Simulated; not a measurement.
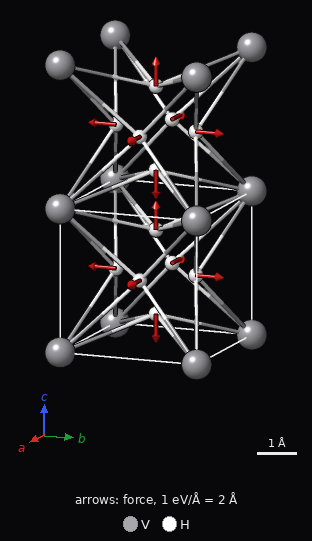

Starting geometry of solid VH6 (a generated structure, set up in Pm-3m) (coarse preliminary run) with the computed forces as red arrows. A ball-and-stick model of the cell of the calculation, repeated 1 × 1 × 2 with one cell outlined, seen slightly off an axis.

Level of theory: DFT PBE, scalar-relativistic, plane waves, PAW. (plane-wave cutoff 420 eV; k-point mesh 4 × 4 × 4; occupations gaussian; smearing width 0.1 eV; collinear spin; cell and atoms relaxed; force threshold 0.04 eV/Å; at most 70 steps)

### Is this structure relaxed? If not, where do the atoms go?

It isn't relaxed: the largest force vector, on H atoms, is 0.41 eV/Å. The atoms end up moving mostly along the starting forces (cosine between the two patterns 1.00). The largest moves relative to the cell, 0.33 Å, are those of H atoms. V stays in place. Cell: a = b = c 3.815 → 3.619 Å (−5.1 %). Volume −14.7 %. Some distances before and after: H–H 1.579 → 0.831 Å, H–V 2.811 → 2.592 Å. The space group stays Pm-3m (No. 221). The energy falls by 3.216 eV per cell of the calculation in 7 accepted moves (9 points after the start). Largest force component: 0.41 eV/Å at the start, 0.015 eV/Å at the end. Pressure: −17.91 GPa at the start and −0.11 GPa at the end. The line search rejected the trial step at point 6 of the run, counted from 0. At 1 point the geometry stayed and the basis and grid were re-selected for the new cell (energy shift of 10.0 meV per cell of the calculation at most each time).

Limits of the set-up: the k-point mesh may be coarse for a cell with partly filled bands.

The PBE cell relaxation behind this (7 atoms in its input) needed 16 s of wall time on one thread of Intel Xeon at 2.7 GHz, with a peak memory of 0.34 GiB. Command: `dft run input.yaml --threads 1 --pin off --max-ram 2560MiB --backend cpu --events-out ev --progress --plain --runs-dir out`. The host was shared, and the program was a development build.
